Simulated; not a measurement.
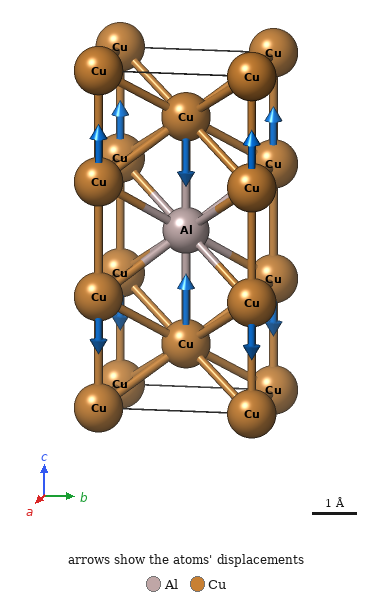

One vibrational mode of solid AlCu₅ (a generated structure) at the zone centre. The blue arrows are the displacements of the atoms (eigenvector over the root of the mass), of arbitrary overall length and sign. A ball-and-stick model of the cell of the calculation, seen slightly off an axis.

Level of theory: DFT PBE, scalar-relativistic, plane waves, PAW.

Input file:
```yaml
crystal:
  lattice:
    - [2.6708364184, 0.0, 0.0]
    - [0.0, 3.5505347382, 0.0]
    - [0.0, 0.0, 7.8486511895]
  atoms:
    - { symbol: Al, position: [0.5, 0.5, 0.5] }
    - { symbol: Cu, position: [0.5, 0.5, 0.8362927529] }
    - { symbol: Cu, position: [0.0, 0.0, 0.6702682555] }
    - { symbol: Cu, position: [0.0, 0.0, 0.3297317445] }
    - { symbol: Cu, position: [0.5, 0.5, 0.1637072471] }
    - { symbol: Cu, position: [0.0, 0.0, 0.0] }
basis:
  ecutwfc: 420
kpoints:
  mp_grid: { grid: [16, 12, 6] }
hamiltonian:
  xc: pbe
scf:
  occupations: { method: fermi_dirac, width: 0.15 }
output:
  eigenvalues: true
phonons:
  method: dfpt
  eigenvectors: true
```

Run as
```bash
dft run input.yaml --threads 4 --pin off --max-ram 8192MiB --backend cpu --events-out ev --progress --plain --runs-dir out
```

The frequencies depend somewhat on the k-mesh and the smearing.

Q: Give the symmetry, activity and frequency of this mode.

A: This is the A_g mode at 198 cm⁻¹, optical level 10 of 14, counted from below (close levels taken together), Raman-active by symmetry. The Al and Cu (1a) atoms stay at rest; all motion is along c; atoms of one kind move against one another, with no net shift of any sublattice.

The PBE phonon run behind this needed 10 min of wall time on 4 threads of Intel Xeon Platinum 8259CL (Skylake/Cascade Lake), with a peak memory of 3.4 GiB. The host was shared, so the time is rough. The program was a development build.
